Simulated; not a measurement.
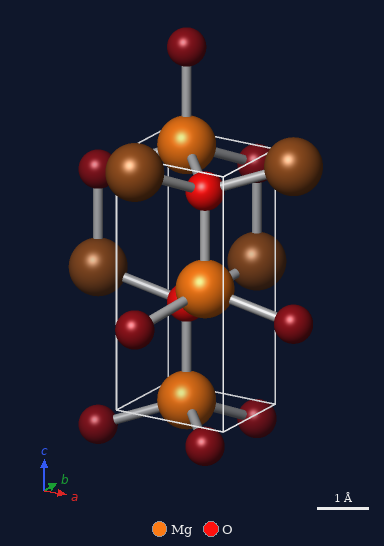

Shown here is a ball-and-stick view of the crystal, taken slightly off an axis. The outline marks the conventional unit cell. Atoms outside the box are added where they are bonded to one inside, in fainter colours.

MgO, wurtzite, space group P6_3mc (No. 186), a = 3.222 Å, b = 3.222 Å, c = 5.165 Å, α = 90.00°, β = 90.00°, γ = 120.00°. Starting structure: a structure type filled with these elements by a generator (whether the compound takes this form wasn't checked). The cell was then strained or its atoms displaced on purpose. An electronic-structure calculation with the program was run on it.

This one geometry was computed with an electronic-structure code (DFT, plane waves, PAW) at three levels of theory: PBE, HSE06 and r2SCAN. It was relaxed with r2SCAN and then strained.

Which level gives the highest pressure at this volume, and what does that say about its equilibrium volume?

Answer. Highest: PBE (6.5 GPa), which points to the largest equilibrium volume. Lowest, with the smallest volume: HSE06 (2.6 GPa) and r2SCAN (2.6 GPa). Levels within 0.5 GPa of each other can't be told apart.

How does the band gap change with the level of theory?

Answer. PBE: a gap of 3.81 eV, direct; r2SCAN: a gap of 4.48 eV, direct; HSE06: a gap of 5.42 eV, direct.

Collect the results in a table.

Answer.
| level | cutoff (eV) | k-mesh of the run's cell | gap (eV) | pressure (GPa) |
| --- | --- | --- | --- | --- |
| PBE | 420 | 12×12×6 | 3.81 | 6.5 |
| HSE06 | 420 | 6×6×4 | 5.42 | 2.6 |
| r2SCAN | 500 | 12×12×6 | 4.48 | 2.6 |

Gaps are taken on the k-mesh or band path of each run.

Wall time of the runs with 4 atoms in the input: PBE single point, 3.2 s on 2 threads; r2SCAN single point, 6.4 s on 2 threads; HSE06 single point, 33 s on one NVIDIA H100 GPU, with 2 threads. They ran on 2 threads of AMD EPYC 7R13 (Zen 3), plus one NVIDIA H100 GPU for one of the runs. Each time covers all that its run computed. The hosts were shared, and the program was a development build.
